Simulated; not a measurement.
AlGaN₂

```cif
data_structure
_symmetry_space_group_name_H-M 'P 1'
_symmetry_Int_Tables_number 1
_cell_length_a 4.3770
_cell_length_b 4.4999
_cell_length_c 4.4227
_cell_angle_alpha 90.000
_cell_angle_beta 90.000
_cell_angle_gamma 90.000
_cell_volume 87.11
loop_
_atom_site_label
_atom_site_type_symbol
_atom_site_fract_x
_atom_site_fract_y
_atom_site_fract_z
_atom_site_occupancy
Al1 Al 0.00000 0.00000 0.00000 1
Al2 Al 0.50000 0.50000 0.00000 1
N1 N 0.25000 0.25000 0.23909 1
N2 N 0.75000 0.75000 0.23909 1
Ga1 Ga 0.00000 0.50000 0.50000 1
Ga2 Ga 0.50000 0.00000 0.50000 1
N3 N 0.25000 0.75000 0.76091 1
N4 N 0.75000 0.25000 0.76091 1
```

Space group C222; started from the ordered alloy on zincblende lattice prototype, which need not be the ambient phase; changed on purpose from its base cell (shear xy strain -2.8%).

Level of theory: DFT, HSE06, plane waves, PAW.

In a PAW calculation such maps are meaningful between the atoms, not at the nuclei.

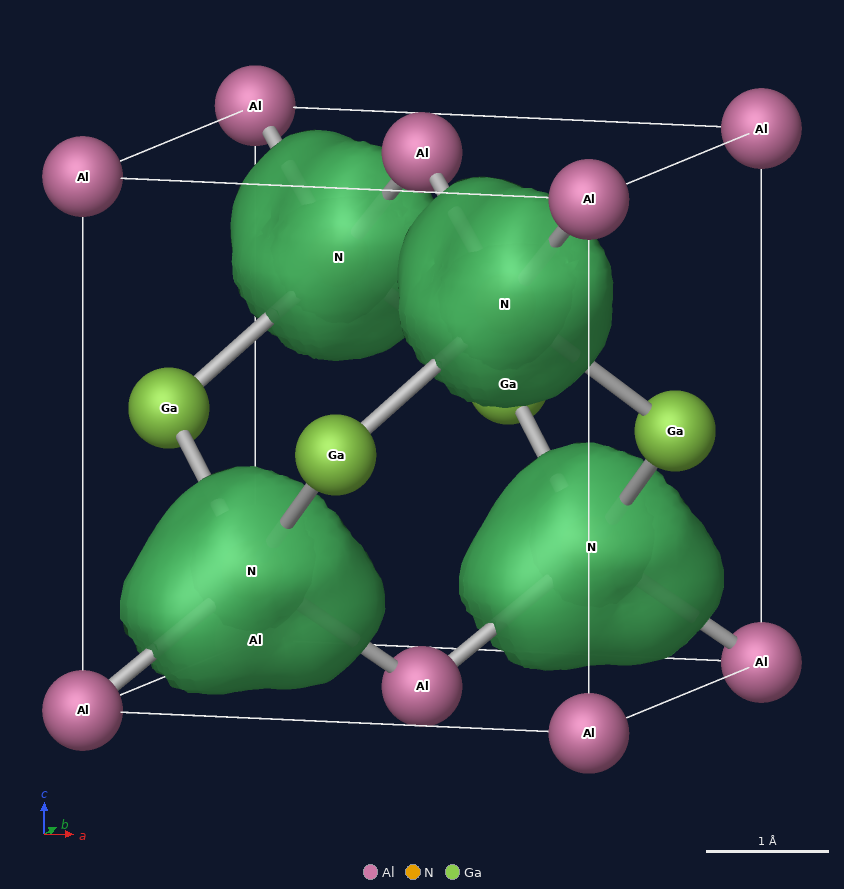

Figure 1. Isosurface of the ELF at 0.75 (green), seen slightly off an axis. Core shells and regions of very low density are left out. Sticks mark near contacts.

Question: Describe the localisation domains.

Answer: The ELF exceeds this value in four regions on N in which the atom's valence shell and bonds are merged, counted in one cell of 8 atoms. Regions shared between cells count once. Along the contacts the grid gives the following. Al–N (1.89 Å): the ELF peaks at about 0.90 between the atoms (a shared but strongly polarised pair). Ga–N (1.95 Å): the ELF peaks at about 0.85 in the valence shell of N, 0.7 Å from its nucleus, and is about 0.45 at the midpoint.

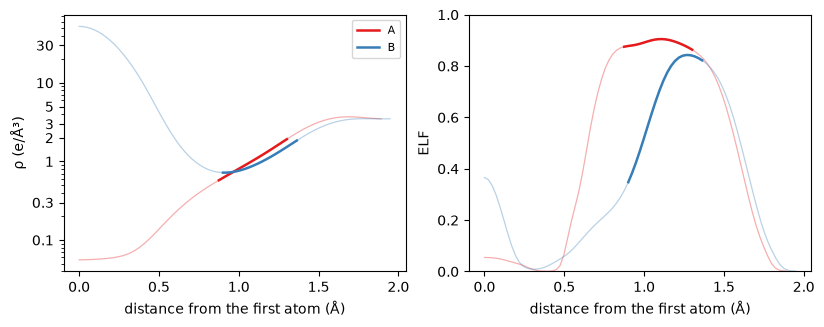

Figure 2. Valence pseudo-density and electron localisation function along straight lines between neighbouring atoms. Thin, pale parts lie inside the atomic spheres.

Question: Which curve belongs to which contact (Al–N and Ga–N)? The first atom named is at distance zero.

Answer: Curve A: Al–N (1.89 Å): ρ is about 0.7 e/Å³ halfway; the ELF peaks at about 0.90 between the atoms: a polar covalent bond. Curve B: Ga–N (1.95 Å): ρ at the midpoint is about 0.74 e/Å³; the ELF peaks at about 0.85 in the valence shell of N, 0.7 Å from its nucleus, and is about 0.45 at the midpoint.

Question: Metal or insulator at this level of theory?

Answer: It is gapped, with a Kohn–Sham gap of 4.1 eV on the k-point mesh, an upper bound to the gap of this method.

The HSE06 single point behind this (4 atoms in its input) took 25 s of wall time on 4 threads (processor not recorded). Command: `dft run input.yaml --threads 4 --pin off --max-ram 3686MiB --backend cpu --events-out ev --progress --plain --runs-dir out`. The program was a development build.
